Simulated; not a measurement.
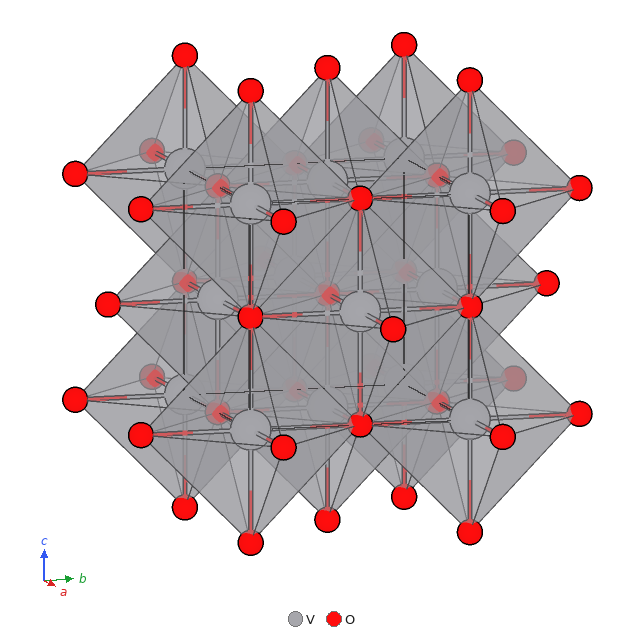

The figure gives a polyhedral picture of the atoms, viewed slightly off an axis. Lines trace the edges of the conventional unit cell. Some neighbours outside the box are added. Cell: a = 4.37 Å, b = 4.37 Å, c = 4.37 Å, α = 90.00°, β = 90.00°, γ = 90.00°.

Where the cell comes from: a generated cell, made by putting these elements into a known structure type (the compound may or may not exist in this form). No relaxation was applied. A calculation with the program used it as input.

**Summary of the structure:**

Chemical formula VO. The lattice is face-centred cubic and the space group Fm-3m (No. 225). Type of structure: rock salt (NaCl type). In the cell are 4 V, 4 O, which makes 4 formula units. The polyhedra are VO6 octahedra; they share corners and edges. The V atoms are each bonded to six O in an octahedral arrangement at about 2.2 Å. Around each O lie six V in an octahedral arrangement at about 2.2 Å. Some metal-metal contacts may not be counted.

The numbers come from DFT, PAW plane waves, PBE, using plane-wave cutoff 420 eV, k-points about 0.29 Å⁻¹ apart, Fermi-Dirac smearing of 0.028 eV, collinear spins.

**Which atoms carry magnetic moments in this run, and how do they order?**

The state reached is antiferromagnetic. Sizes: V 1.9 μB; net moment 0.0 μB in the run's cell of 4 atoms.

**Is the electronic structure metallic or gapped?**

No gap: in this calculation bands cross the Fermi level.

**What does a Bader analysis give?**

V +1.42 e; O -1.42 e.

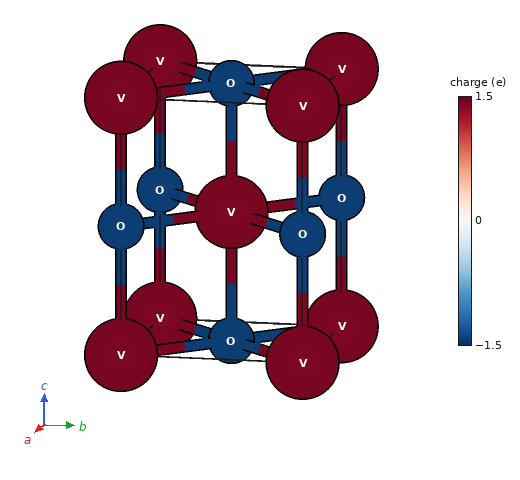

The atoms coloured by those charges. The run's cell of 4 atoms is drawn, so axes and origin can differ from the first picture.

**Can this geometry be taken as optimised?**

No. All forces vanish to within 0.01 eV/Å. The pressure is -9.1 GPa, so the cell would contract.

The run behind this (4 atoms in its input) needed 4.7 min (wall time) on one thread (processor not recorded). Command: `dft run input.yaml --threads 1 --pin off --max-ram 2560MiB --backend cpu --events-out ev --progress --plain --runs-dir out`. The program was a development build.
